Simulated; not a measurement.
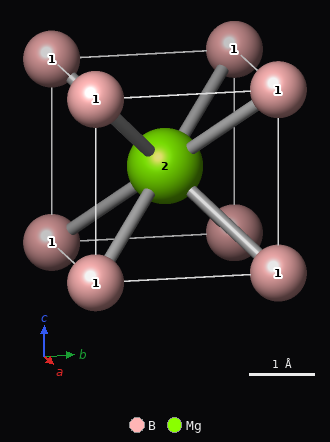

**Figure 1.** The structure (ball-and-stick view of the cell of the calculation, seen slightly off an axis; atoms are numbered from 1 in the order of the input). Near neighbours in the crystal (not all of them lie inside the picture): B has 8 Mg at 2.51 Å; Mg has 8 B at 2.51 Å.

## Band-structure calculation of MgB

The run: band-structure calculation of MgB (Pm-3m, 2 atoms in the cell). Method and program: DFT, PBE, all-electron LAPW, non-relativistic, no spin polarisation.

It belongs to a series of runs on one base structure; here: no relativity. Figures and captions count atoms from 1; the log counts them from 0 in places.

The input
```yaml
crystal:
  lattice:
    - [2.8930974391, 0.0, 0.0]
    - [0.0, 2.8930974391, 0.0]
    - [0.0, 0.0, 2.8930974391]
  atoms:
    - { symbol: B, position: [0.0, 0.0, 0.0] }
    - { symbol: Mg, position: [0.5, 0.5, 0.5] }
kpoints:
  mp_grid: { grid: [11, 11, 11] }
  band_path:
    path:
      - [0.0, 0.0, 0.0]
      - [0.0, 0.5, 0.0]
      - [0.5, 0.5, 0.0]
      - [0.0, 0.0, 0.0]
      - [0.5, 0.5, 0.5]
      - [0.0, 0.5, 0.0]
      - [0.5, 0.5, 0.5]
      - [0.5, 0.5, 0.0]
    npoints: 5
scf:
  occupations: { method: fermi_dirac, width: 0.05 }
hamiltonian:
  xc: pbe
  pseudopotentials:
    kind: all_electron
    lapw: { basis_error: 0.00025 }
    relativity: none
output:
  forces: true
  stress: true
  eigenvalues: true
```

Run on 1 thread of Intel Xeon @ 2.50GHz (Skylake/Cascade Lake), 189 GiB of memory available, shared host.

Command:
```bash
dft run input.yaml --threads 1 --pin off --max-ram 2048MiB --backend cpu --events-out ev --progress --plain --runs-dir out
```

Output
```
LAPW: plane waves up to 7.601 Å⁻¹, error target 2.5e-4 eV per atom; B in spheres of 1.188 Å, 5 of its electrons in bands, Dirac shells []; Mg in spheres of 1.318 Å, 10 of its electrons in bands, Dirac shells [] (how accurate: hamiltonian.pseudopotentials.lapw.basis_error, Limitations)
Engine: dft, x86_64-unknown-linux-gnu
Pseudopotentials: kind: all_electron
Pseudopotential: B, LAPW, valence charge 5, lapw/all_electron/none/B, Schrödinger's equation, point nucleus
Pseudopotential: Mg, LAPW, valence charge 10, lapw/all_electron/none/Mg, Schrödinger's equation, point nucleus
Functional definition: PBE
  parameter kappa = 0.804
  parameter beta = 0.06672455060314922
  exchange = pbe_x(kappa = kappa, mu = beta*pi^2/3)
  correlation = pbe_c(beta = beta)
Crystal: 2 atoms, lattice volume = 24.215 Å³
Basis set: ecut = 220.12287368702235 eV, 179 PW (Γ), exchange–correlation at level 2
Bands: 12, of which v1, the nominal top of the filled ones, is band 8 counted from 1 (7 counted from 0)
Symmetry: 48 space group operations
Space group: Pm-3m (ITA 221), of the structure as read, at distance tolerance 2.9e-5 Å
k-points: 56 of 1331
Non-local potential: B, projectors of the file, none
Non-local potential: Mg, projectors of the file, none
Initial density: superposition of atomic densities (chi_scale 0.1, normalization cell, long waves kept (reshape's long-wave potential 0.00 eV rms))
Initial wavefunctions: plane waves of lowest kinetic energy (no species holds an atomic orbital)
Functional: x = pbe(κ = 0.804, μ = 0.2195149727645171), c = pbe(β = 0.06672455060314922)
iter 1 solved again at ethr=2.57e-3 eV; its pass at ethr=1.00e-1 eV (dr2=3.86e-1 eV) is discarded
SCF iter   1: F=—  HF=-6117.136262 eV  |F-HF|=—  |Δ(HF+E_count)|=         —  Δρ=3.10e-2  dr2=3.85e-1  ethr=2.57e-3  ⟨swp⟩=2.0  Hψ=5148  notcnv=0
preconditioner: auto → none  [metal: Δε(μ)=0.098 eV  Ē_g=10.941 eV  σ=0.050 eV  W_gap=0.42  n_scr=6 (ndim 8)  ℏωp=16.9 eV  f_vac=0.000  D(μ)=0.56/eV (n_scr^D=0)  sad-step TF]
SCF iter   2: F=—  HF=-6116.991802 eV  |F-HF|=—  |Δ(HF+E_count)|=   1.44e-1  Δρ=1.90e-2  dr2=1.51e-1  ethr=2.57e-3  ⟨swp⟩=2.0  Hψ=2072  notcnv=0
iter 3 solved again at ethr=1.40e-5 eV; its pass at ethr=1.01e-3 eV (dr2=2.09e-3 eV) is discarded
SCF iter   3: F=—  HF=-6116.939459 eV  |F-HF|=—  |Δ(HF+E_count)|=   5.23e-2  Δρ=2.76e-3  dr2=2.09e-3  ethr=1.40e-5  ⟨swp⟩=2.0  Hψ=3397  notcnv=0
SCF iter   4: F=—  HF=-6116.939679 eV  |F-HF|=—  |Δ(HF+E_count)|=         —  Δρ=3.15e-4  dr2=3.40e-5  ethr=1.39e-5  ⟨swp⟩=2.0  Hψ=1824  notcnv=0
the basis was enlarged: its passes take 133.3 KiB over the memory plan, 1 of 1 planned eigensolver slots
SCF iter   5: F=—  HF=-6116.939615 eV  |F-HF|=—  |Δ(HF+E_count)|=   6.37e-5  Δρ=7.74e-5  dr2=1.44e-6  ethr=2.27e-7  ⟨swp⟩=2.0  Hψ=1824  notcnv=0
SCF iter   6: F=-6116.939616 eV  HF=-6116.939616 eV  |F-HF|=2.47e-8  |Δ(HF+E_count)|=   2.72e-7  Δρ=8.37e-6  dr2=8.10e-9  ethr=9.62e-9  ⟨swp⟩=2.1  Hψ=1834  notcnv=0
SCF 1 converged in 6 iterations: F = -6116.939616 eV  dr2 = 8.10e-9
```

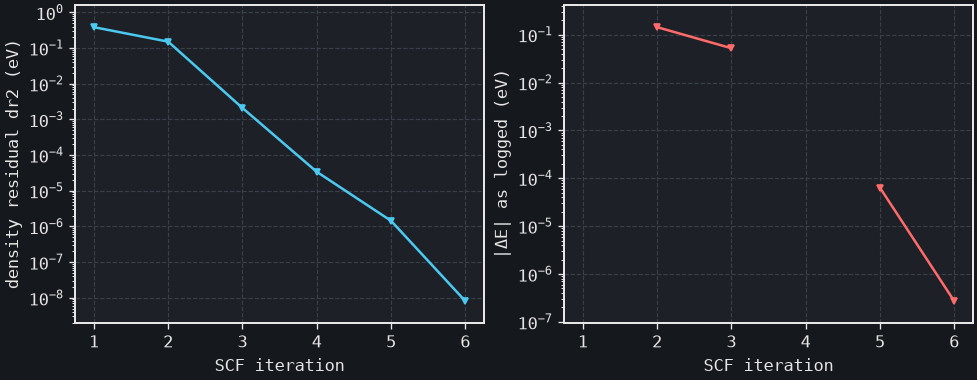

**Figure 2.** Convergence of the self-consistent field: density residual dr2 and size of the energy change against the SCF iteration. The residual falls at every step.

```
NSCF: frozen V_eff on 36 k-points
SCF converged after 6 iterations
Free energy (F): -6116.939616 eV
Harris-Foulkes:  -6116.939616 eV  (|F-HF|=2.47e-8)
Internal energy: -6116.935951 eV  (E = F + TS)
E sigma→0 (E₀):  -6116.937783 eV
Entropy (-TS):   -0.003665 eV (-1.832 meV/atom)
Fermi energy:    8.272505 eV
--- Per-component energies (eV) ---
  E_band       = -647.200811
  E_kinetic    = 6102.982091
  E_xc         = -556.790380
  E_electrostatic = -11663.127662  (all electrons and nuclei)
  E_smearing   = -0.003665  (= −TS)
  E_closure    = 0.000000  (closes the sum)
  E_atoms      = -6110.335600  (free atoms, spherical and without spin; not in F)
  Σ components = -6116.939616   (vs F -6116.939616, Δ=0.00e0)
  Basis errors (estimates in eV, not in F): energy 7.3e-5 per atom: plane waves 6.3e-5 (3.3e-5 summed), levels above the bands 2.6e-94, relativity 0.0e0, radial functions 1.0e-5, core shells 9.6e-16; eigenvalues (radial functions only) 2.9e-6; not estimated: angular momenta, meshes, grids; target (lapw.basis_error) 2.5e-4; muffin-tin radii B 1.188 Å, Mg 1.318 Å
--- Forces (eV/Å), atoms counted from 1 ---
  atom   1  B     -0.00000000     0.00000000     0.00000000
  atom   2  Mg     0.00000000     0.00000000     0.00000000
  max |Σ_I F_I| component: 3.78e-31 eV/Å
--- Stress (GPa, compression-positive) ---
        0.043870       0.000000       0.000000
        0.000000       0.043870       0.000000
        0.000000       0.000000       0.043870
  P = ⅓ Tr σ = 0.0439 GPa (0.439 kbar)
--- Band table (eV; the first three rows and the last of 56) ---
  k-point 0: bands = ["-165.9117", "-66.6085", "-33.6781", "-33.6781", "-33.6781", "-2.4762", "10.7916", "10.7916", "10.7916", "15.3100", "15.3100", "17.3120"]
  k-point 1: bands = ["-165.9117", "-66.6082", "-33.6824", "-33.6777", "-33.6777", "-2.3449", "9.7589", "10.8664", "10.8664", "15.4562", "16.1620", "17.6548"]
  k-point 2: bands = ["-165.9117", "-66.6073", "-33.6938", "-33.6767", "-33.6767", "-1.9544", "7.8626", "11.0782", "11.0782", "15.8941", "17.0451", "18.9896"]
  k-point 55: bands = ["-165.9117", "-66.5965", "-33.7177", "-33.7176", "-33.7176", "5.6557", "6.9679", "6.9679", "7.5909", "12.4834", "12.4834", "12.4887"]
```

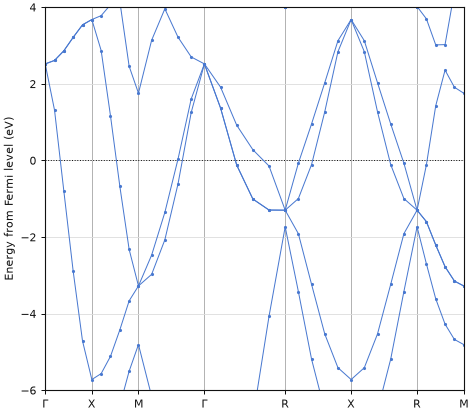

**Figure 3.** Band structure along Γ–X–M–Γ–R–X–R–M, with energies from the Fermi level. Bands cross the Fermi level: a metal at this level of theory.

Results in brief

```tsv
quantity	value
outcome	converged
space group (tolerance 0.01 Å)	Pm-3m (221)
electrons in bands	15
free energy	−6116.9396 eV
Fermi energy	8.273 eV
pressure	0.04 GPa
electronic character	metal
largest force (length of the vector)	under 0.001 eV/Å
wall time	18 s (CPU time 11 s; the host was busy)
peak memory	0.27 GiB
```
